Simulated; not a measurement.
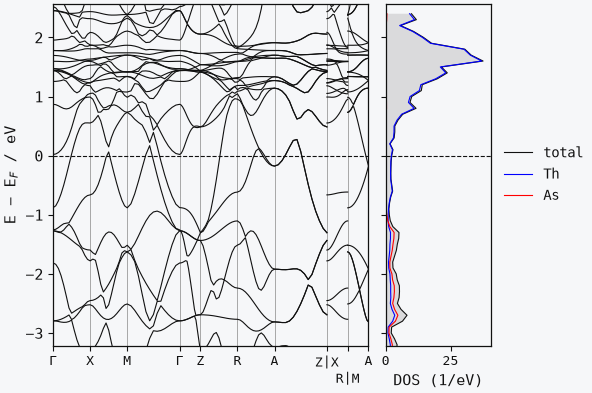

Band structure and density of states. Energies are counted from the Fermi level. The partial curves are projected on Löwdin-orthogonalised atomic shells.

Which Bravais lattice do the labels of the path belong to?

A primitive tetragonal lattice: the path Γ–X–M–Γ–Z–R–A–Z|X–R|M–A runs through the special points of its Brillouin zone.

System: ThAs, space group P4_2/mmc, 4 atoms in the cell, PtS type.

Computed with an electronic-structure code: DFT PBE, scalar-relativistic, plane waves, PAW, no spin polarisation, 8×8×6 k mesh, 420 eV cutoff.

Metal, semiconductor or insulator?

A metal: bands cross the Fermi level along this path.

Where is the tallest peak in the window, and which states make it?

The tallest peak in the window is at 1.6 eV; by projected weight it is Th almost alone.

What is the density of states at the Fermi level?

The density of states at the Fermi level is about 2.2 per eV and cell (mean within 0.25 eV), or 0.55 per atom.

The structure was built from a prototype or by substitution, so it need not be a known phase. Spin-orbit coupling is left out, which matters for Th.

A run of the PBE single point behind this (4 atoms in its input) took 27 s on 2 threads of AMD EPYC 9R45 (Zen 5). Command: `dft run input.yaml --threads 2 --pin off --max-ram 3072MiB --backend cpu --events-out ev --progress --plain --runs-dir out`. The host was shared, so the time is rough. The program was a development build.
